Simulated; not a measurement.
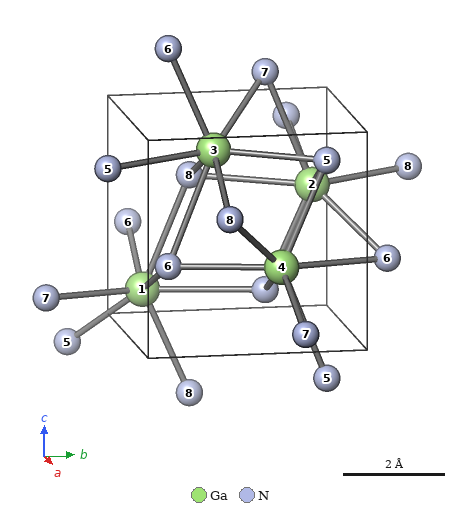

This is the input geometry for a relaxation of crystalline GaN (built on the FeSi (B20)_198 type) (coarse preliminary run). The picture is a ball-and-stick view of the cell of the calculation, seen slightly off an axis.

Case: FeSi (B20) type (P2_13, No. 198).

Method: DFT PBE, scalar-relativistic, plane waves, PAW.

The input:
```yaml
crystal:
  lattice:
    - [4.4468038801, 0.0, 0.0]
    - [0.0, 4.4468038801, 0.0]
    - [0.0, 0.0, 4.4468038801]
  atoms:
    - { symbol: Ga, position: [0.134, 0.134, 0.134] }
    - { symbol: Ga, position: [0.366, 0.866, 0.634] }
    - { symbol: Ga, position: [0.634, 0.366, 0.866] }
    - { symbol: Ga, position: [0.866, 0.634, 0.366] }
    - { symbol: "N", position: [0.8445, 0.8445, 0.8445] }
    - { symbol: "N", position: [0.6555, 0.1555, 0.3445] }
    - { symbol: "N", position: [0.3445, 0.6555, 0.1555] }
    - { symbol: "N", position: [0.1555, 0.3445, 0.6555] }
basis:
  ecutwfc: 420
kpoints:
  mp_grid: { grid: [4, 4, 4] }
hamiltonian:
  xc: pbe
scf:
  occupations: { method: gaussian, width: 0.1 }
  lower_state_search: "off"
output:
  forces: true
  stress: true
  eigenvalues: true
relax:
  adjacent_minimum: "off"
  f_tol: 0.04
  max_steps: 70
  cell: { stress_tol: 0.4 }
```

Launched with:
```bash
dft run input.yaml --threads 1 --pin off --max-ram 2560MiB --backend cpu --events-out ev --progress --plain --runs-dir out
```

### What does the optimiser find from here?

The energy falls by 12.787 eV per cell of the calculation in 12 accepted moves (15 points after the start). The largest force component goes from 1.5 to 0.00056 eV/Å. The pressure goes from −6.16 to 0.02 GPa. The line search rejected the trial step at point 10 of the run, counted from 0. At 2 points the geometry stayed and the basis and grid were re-selected for the new cell (energy shift of 25.1 meV per cell of the calculation at most each time). The largest moves relative to the cell, 1.06 Å, are those of Ga1, Ga2, Ga3 and Ga4. Ga1 goes along [−1 −1 −1]. Largest moves by element: Ga 1.06 Å, N 0.74 Å. The volume changes by +7.0 %, with a = b = c 4.447 → 4.548 Å (+2.3 %). Near-neighbour distances that change, for instance: Ga1–N6 2.503 → 3.771 Å, Ga1–N6 (another image) 2.327 → 1.969 Å, Ga1–N5 2.230 → 1.969 Å. Among the angles between lasting bonds that change: Ga2–N5–Ga3 71.7° → 109.5°, N5–Ga3–N7 74.2° → 109.5°, Ga1–N5–Ga2 137.4° → 109.5°. The space group (tolerance 0.01 Å) goes from P2_13 (No. 198) to F-43m (No. 216). The run took 34 s on 1 thread of Intel(R) Xeon(R) 6975P-C (Granite Rapids) (shared host), peak memory 0.38 GiB.

Step by step:

```json
{"step": "0", "E − E(0), meV/atom": "0.00", "largest force component, eV/Å": "1.4615", "pressure, GPa": "-6.16", "volume, Å³/atom": "10.991", "note": ""}
{"step": "1", "E − E(0), meV/atom": "-215.65", "largest force component, eV/Å": "1.8461", "pressure, GPa": "-3.09", "volume, Å³/atom": "10.687", "note": ""}
{"step": "2", "E − E(0), meV/atom": "-511.37", "largest force component, eV/Å": "1.5152", "pressure, GPa": "6.07", "volume, Å³/atom": "10.426", "note": ""}
{"step": "3", "E − E(0), meV/atom": "-737.58", "largest force component, eV/Å": "0.7788", "pressure, GPa": "11.74", "volume, Å³/atom": "10.885", "note": ""}
{"step": "4", "E − E(0), meV/atom": "-940.82", "largest force component, eV/Å": "0.4673", "pressure, GPa": "8.40", "volume, Å³/atom": "12.272", "note": ""}
{"step": "5", "E − E(0), meV/atom": "-1086.03", "largest force component, eV/Å": "0.5031", "pressure, GPa": "2.79", "volume, Å³/atom": "13.579", "note": ""}
{"step": "6", "E − E(0), meV/atom": "-1170.85", "largest force component, eV/Å": "0.4954", "pressure, GPa": "-3.07", "volume, Å³/atom": "13.923", "note": ""}
{"step": "7", "E − E(0), meV/atom": "-1302.76", "largest force component, eV/Å": "0.6432", "pressure, GPa": "-6.85", "volume, Å³/atom": "13.441", "note": ""}
{"step": "8", "E − E(0), meV/atom": "-1485.63", "largest force component, eV/Å": "0.6427", "pressure, GPa": "-9.46", "volume, Å³/atom": "12.770", "note": ""}
{"step": "9", "E − E(0), meV/atom": "-1587.60", "largest force component, eV/Å": "0.1447", "pressure, GPa": "6.32", "volume, Å³/atom": "11.354", "note": ""}
{"step": "10", "E − E(0), meV/atom": "-1452.27", "largest force component, eV/Å": "1.1929", "pressure, GPa": "-11.90", "volume, Å³/atom": "12.832", "note": "rejected"}
{"step": "11", "E − E(0), meV/atom": "-1595.30", "largest force component, eV/Å": "0.0070", "pressure, GPa": "0.46", "volume, Å³/atom": "11.702", "note": ""}
{"step": "12", "E − E(0), meV/atom": "-1595.27", "largest force component, eV/Å": "0.0004", "pressure, GPa": "0.01", "volume, Å³/atom": "11.731", "note": ""}
{"step": "13", "E − E(0), meV/atom": "-1598.40", "largest force component, eV/Å": "0.0004", "pressure, GPa": "0.44", "volume, Å³/atom": "11.731", "note": "same geometry, new basis"}
{"step": "14", "E − E(0), meV/atom": "-1598.35", "largest force component, eV/Å": "0.0006", "pressure, GPa": "0.02", "volume, Å³/atom": "11.760", "note": ""}
{"step": "15", "E − E(0), meV/atom": "-1598.43", "largest force component, eV/Å": "0.0006", "pressure, GPa": "0.02", "volume, Å³/atom": "11.760", "note": "same geometry, new basis"}
```

Final geometry:

```xyz
8
Lattice="4.5482 0.0000 0.0000 0.0000 4.5482 0.0000 0.0000 0.0000 4.5482" Properties=species:S:1:pos:R:3 pbc="T T T"
Ga    4.5481    4.5481    4.5481
Ga    2.2741    0.0000    2.2741
Ga    2.2741    2.2741    0.0000
Ga    0.0000    2.2741    2.2741
N     3.4111    3.4111    3.4111
N     3.4111    1.1370    1.1371
N     1.1371    3.4111    1.1370
N     1.1370    1.1371    3.4111
```

The end point in the same view:

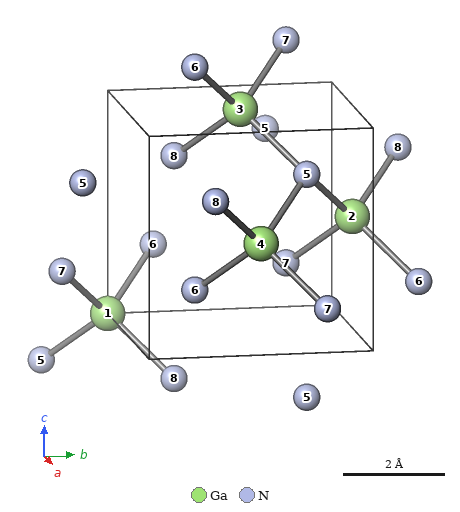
